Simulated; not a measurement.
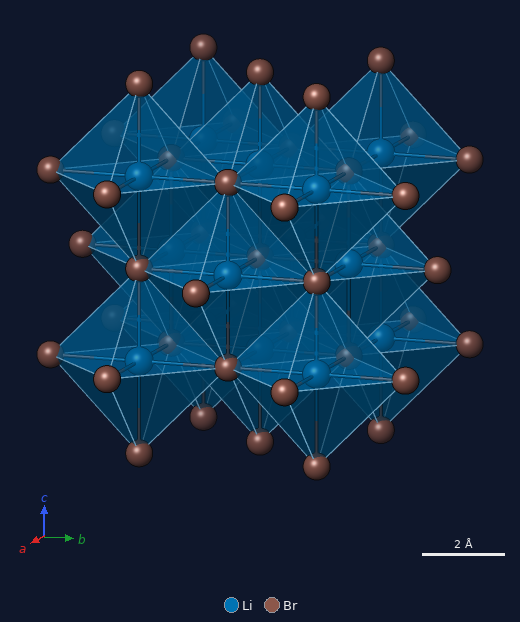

*The input geometry (polyhedral view of the cell 4 times as large as that of the calculation, set on its symmetry axes, seen slightly off an axis; polyhedra are completed across the faces of the cell). An atom can appear more than once, as a periodic image.*

# Single-point calculation, with input and output: LiBr

- system: LiBr (Fm-3m, 2 atoms in the cell)
- method: DFT, PBE, PAW with the program's default frozen-core files, scalar-relativistic, no spin polarisation

Its volume is 0.59 times that of the source entry. It belongs to a series of runs on one base structure; here: volume scaled by 0.591, to set the pressure.

The program's output
```
Engine: dft, aarch64-unknown-linux-gnu
Pseudopotentials: kind: paw
Pseudopotential: Li, paw, valence charge 3, recommended cutoff 420 eV (normal), Li.paw
Pseudopotential: Br, paw, valence charge 7, recommended cutoff 420 eV (normal), Br.paw
Functional definition: PBE
  parameter kappa = 0.804
  parameter beta = 0.06672455060314922
  exchange = pbe_x(kappa = kappa, mu = beta*pi^2/3)
  correlation = pbe_c(beta = beta)
Crystal: 2 atoms, lattice volume = 24.710 Å³
Basis set: ecut = 420 eV, 531 PW (Γ), exchange–correlation on 48×48×48 points (8 copies of the dense FFT grid, shifted against one another)
Bands: 9, of which v1, the nominal top of the filled ones, is band 5 counted from 1 (4 counted from 0)
Symmetry: 48 space group operations
Space group: Fm-3m (ITA 225), of the structure as read, at distance tolerance 2.9e-5 Å
k-points: 145 of 4096
Non-local potential: Li, projectors of the file, l = 0: 3, l = 1: 2, l = 2: 1
Non-local potential: Br, projectors of the file, l = 0: 2, l = 1: 2, l = 2: 2
PAW form: soft (Blöchl's): semilocal exchange-correlation on the pseudo side does not see the compensation charge
PAW one-centre angular grid: Li, 110 points (default); XC on 64 Gauss nodes
PAW one-centre angular grid: Br, 110 points (default); XC on 64 Gauss nodes
Initial density: superposition of atomic densities (neutral atoms: chi_scale 0, normalization atom), corrected by the library's trained network
Initial wavefunctions: pseudopotential atomic-orbital guess
Functional: x = pbe(κ = 0.804, μ = 0.2195149727645171), c = pbe(β = 0.06672455060314922)
SCF iter   1: F=—  HF=-2989.534018 eV  |F-HF|=—  |Δ(HF+E_count)|=         —  Δρ=8.51e-4  dr2=7.60e-5  ethr=1.77e-3  ⟨swp⟩=6.0  Hψ=9812  notcnv=0
preconditioner: auto → none  [insulator: Δε(μ)=5.498 eV  Ē_g=15.777 eV  σ=0.080 eV  W_gap=1.00  n_scr=0 (ndim 8)  ℏωp=21.1 eV  f_vac=0.000  D(μ)=0.00/eV (n_scr^D=0)  ε∞_Penn≈2.8]
SCF iter   2: F=—  HF=-2989.534155 eV  |F-HF|=—  |Δ(HF+E_count)|=   1.37e-4  Δρ=5.81e-4  dr2=6.67e-5  ethr=7.60e-7  ⟨swp⟩=3.4  Hψ=3741  notcnv=0
SCF iter   3: F=—  HF=-2989.534172 eV  |F-HF|=—  |Δ(HF+E_count)|=   1.65e-5  Δρ=2.81e-4  dr2=9.90e-6  ethr=6.67e-7  ⟨swp⟩=2.1  Hψ=1878  notcnv=0
SCF iter   4: F=—  HF=-2989.534191 eV  |F-HF|=—  |Δ(HF+E_count)|=   1.93e-5  Δρ=8.61e-5  dr2=2.21e-6  ethr=9.90e-8  ⟨swp⟩=2.0  Hψ=1885  notcnv=0
SCF iter   5: F=—  HF=-2989.534190 eV  |F-HF|=—  |Δ(HF+E_count)|=   9.23e-7  Δρ=2.38e-5  dr2=1.76e-7  ethr=2.21e-8  ⟨swp⟩=2.6  Hψ=1965  notcnv=0
SCF iter   6: F=-2989.534190 eV  HF=-2989.534190 eV  |F-HF|=1.05e-8  |Δ(HF+E_count)|=   7.50e-8  Δρ=6.57e-6  dr2=1.36e-8  ethr=1.00e-9  ⟨swp⟩=9.5  Hψ=8326  notcnv=0
SCF 1 converged in 6 iterations: F = -2989.534190 eV  dr2 = 1.36e-8
  greatest PAW one-centre occupation: 1.000 electrons in one spin orbital (limit 2), on the Li atom at site 0 (counted from 0), in its partial waves of l = 0
SCF converged after 6 iterations
Free energy (F): -2989.534190 eV
Harris-Foulkes:  -2989.534190 eV  (|F-HF|=1.05e-8)
Internal energy: -2989.534190 eV  (E = F + TS)
E sigma→0 (E₀):  -2989.534190 eV
Fermi energy:    11.166198 eV
--- Per-component energies (eV) ---
  E_band       = -52.968698
  E_kinetic    = 166.128750
  E_local      = -212.970929  (includes V_loc(G=0)·N_el)
  E_nonlocal   = 39.183241
  E_hartree    = 51.469263
  E_xc         = -280.174422
  E_vxc        = -123.900282  (∫ρ·V_xc dr)
  E_paw        = -2267.808196  (= ΣΔE_a)
  E_vpaw       = -24.346967  (= ΣTr[D̂ρ^β])
  E_aug_tail   = 0.000007  (compensation charges beyond the density's cutoff)
  E_ewald      = -485.361903
  E_smearing   = -0.000000  (= −TS)
  E_closure    = 0.000000  (closes the sum)
  Σ components = -2989.534190   (vs F -2989.534190, Δ=0.00e0)
--- Forces (eV/Å), atoms counted from 1 ---
  atom   1  Li    -0.00000000     0.00000000     0.00000000
  atom   2  Br     0.00000000    -0.00000000     0.00000000
  max |Σ_I F_I| component: 7.72e-30 eV/Å
--- Stress (GPa, compression-positive) ---
       42.591600      -0.000000       0.000000
        0.000000      42.591600       0.000000
        0.000000       0.000000      42.591600
  P = ⅓ Tr σ = 42.5916 GPa (425.916 kbar)
--- Band table (eV; the first three rows and the last of 145) ---
  k-point 0: bands = ["-36.1942", "-7.9357", "8.2906", "8.2906", "8.2906", "16.8488", "18.8076", "18.8076", "18.8076"]
  k-point 1: bands = ["-36.1936", "-7.8926", "7.9703", "8.2611", "8.2611", "16.9711", "18.5904", "18.9022", "18.9022"]
  k-point 2: bands = ["-36.1919", "-7.7661", "7.1490", "8.1804", "8.1804", "16.7617", "18.8008", "18.9617", "18.9617"]
  k-point 144: bands = ["-36.1735", "-5.7185", "3.3750", "3.3750", "5.7671", "17.6477", "18.2071", "18.9463", "18.9463"]
```

File rho_z.tsv
```
# z_ang	rho[e/angstrom^3]
# format = dft-planar-average/11
# lattice	0.000000000	2.311799051	2.311799051
# lattice	2.311799051	0.000000000	2.311799051
# lattice	2.311799051	2.311799051	0.000000000
# sites	2
# site	3	0.000000000	0.000000000	0.000000000
# site	35	2.311799051	2.311799051	2.311799051
0.000000	4.963845e-1
0.136224	4.649446e-1
0.272448	3.910174e-1
0.408672	3.200470e-1
0.544896	2.899713e-1
0.681120	3.085078e-1
0.817344	3.555755e-1
0.953568	4.048684e-1
1.089793	4.411651e-1
1.226017	4.610668e-1
1.362241	4.680221e-1
1.498465	4.686902e-1
1.634689	4.683625e-1
1.770913	4.686902e-1
1.907137	4.680221e-1
2.043361	4.610668e-1
2.179585	4.411651e-1
2.315809	4.048684e-1
2.452033	3.555755e-1
2.588257	3.085078e-1
2.724481	2.899713e-1
2.860705	3.200470e-1
2.996929	3.910174e-1
3.133154	4.649446e-1
```

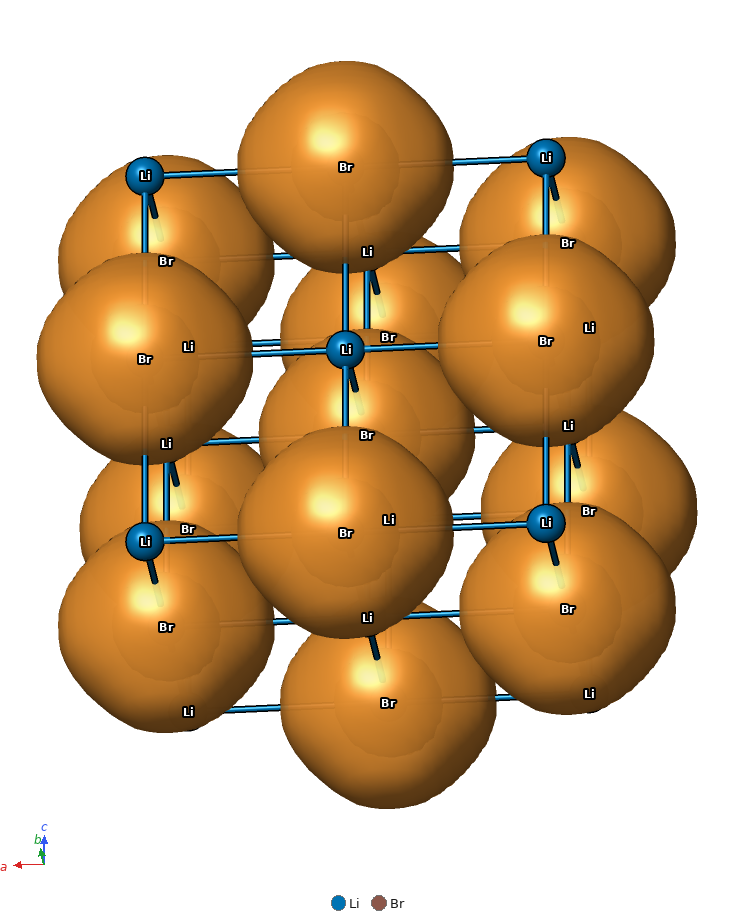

*Isosurface of the electron localisation function at 0.7 (orange), seen at an oblique angle. Core shells and regions of very low density are left out. Sticks mark near contacts. The outline is the cell set on symmetry axes.*

Profiles from the grid: Li–Br (2.31 Å): the ELF is about 0.80 at the midpoint. In a PAW calculation such maps are meaningful between the atoms, not at the nuclei.

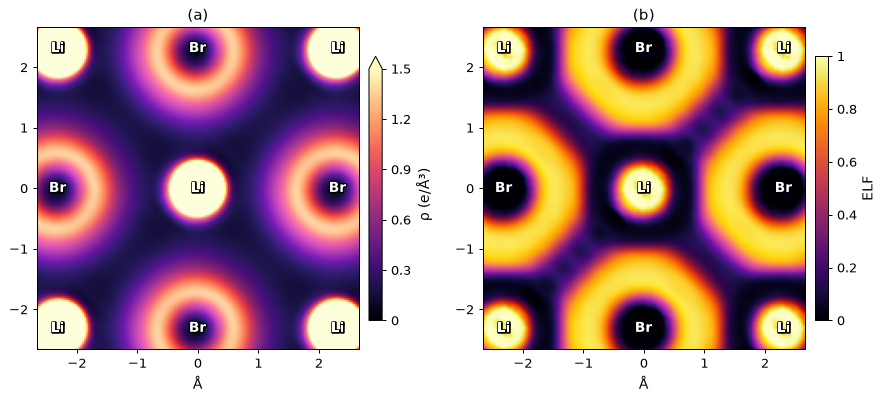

*(a) valence charge density (pseudo); (b) electron localisation function on the (100) plane of the conventional cell.*

Li–Br (2.31 Å): ρ at the midpoint is about 0.42 e/Å³; the ELF is about 0.80 at the midpoint. Away from the nuclei the density in this plane falls to 0.11 e/Å³ at its lowest. The strong features right at Li lie inside the PAW spheres (semicore, d or f shells) and say nothing about bonding.

The run was set up as follows.

Input file
```yaml
crystal:
  lattice:
    - [0.0, 2.3117990514, 2.3117990514]
    - [2.3117990514, 0.0, 2.3117990514]
    - [2.3117990514, 2.3117990514, 0.0]
  atoms:
    - { symbol: Li, position: [0.0, 0.0, 0.0] }
    - { symbol: Br, position: [0.5, 0.5, 0.5] }
kpoints:
  mp_grid: { grid: [16, 16, 16] }
scf:
  occupations: { method: fermi_dirac, width: 0.08 }
hamiltonian:
  xc: pbe
  pseudopotentials: { kind: paw }
output:
  forces: true
  stress: true
  eigenvalues: true
  write_density: true
  write_potential: true
  elf: true
  volumetric_format: npy
```

Command:
```bash
dft run input.yaml --threads 1 --pin off --max-ram 3584MiB --backend cpu --events-out ev --progress --plain --runs-dir out
```

Summary

- outcome: converged
- space group (tolerance 0.01 Å): Fm-3m (225)
- electrons treated: 10
- free energy: −2989.5342 eV
- Fermi energy: 11.166 eV
- gap on the k-point mesh: 5.50 eV
- pressure: 42.59 GPa
- largest force (length of the vector): under 0.001 eV/Å
- hardware: 1 thread of Arm Neoverse V1, 24 GiB of memory available, shared host
- wall time: 3.6 s
- peak memory: 0.31 GiB

Notes

The cell is under a pressure of 43 GPa at this level, so it is not at its volume of zero pressure.
